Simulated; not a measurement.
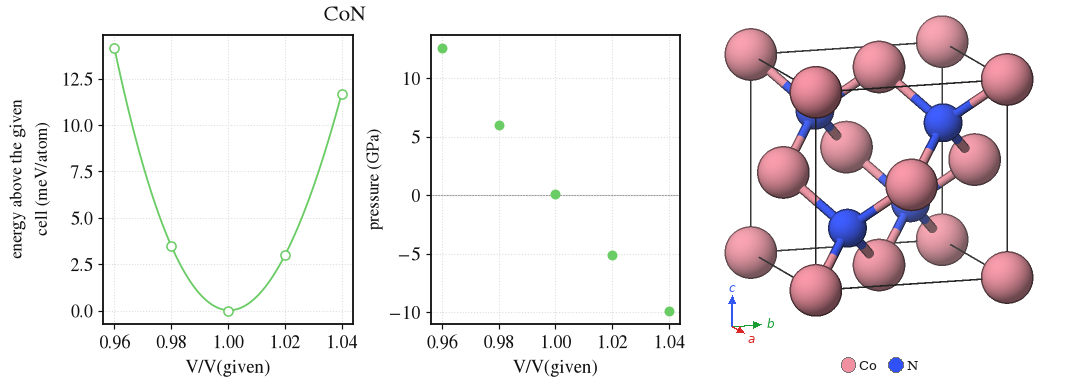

Plotted: energy above the given cell and pressure against V/V(given) for CoN, space group F-43m (No. 216) (cell built by us, not taken from a database). The conventional cell is drawn beside the plot.

Cell as given: a = 2.968 Å, b = 2.968 Å, c = 2.968 Å, α = 60.00°, β = 60.00°, γ = 60.00°; 2 atoms.

How it was computed, with an electronic-structure code: plane-wave density functional theory, PAW datasets, Gaussian smearing 0.05 eV: equation of state, the given cell scaled in volume with shape and atoms relaxed at each volume (as far as symmetry leaves them free); third-order Birch-Murnaghan fit. Level: PBEsol, collinear spin. The state reached is without moments.

```csv
setting,value
PAW set,soft_2
wave cutoff,420 eV
k mesh,12×12×12
symmetry use,detected
```

V(given) is 9.24 Å³/atom.

Tabulate the plotted points.

| V/V(given) | energy above the given cell (meV/atom) | pressure (GPa) |
| --- | --- | --- |
| 0.96 | 14.13 | 12.5 |
| 0.98 | 3.50 | 6.0 |
| 1.00 | 0.00 | 0.1 |
| 1.02 | 2.99 | −5.1 |
| 1.04 | 11.67 | −9.9 |

Keep in mind: in some of the runs the starting moments died away.

Cost: 5 of the runs behind this (inputs of 2 atoms) took 3.5 to 10 s of wall time each (median 4.1 s), on 4 threads (processor not recorded). The program was a development build.
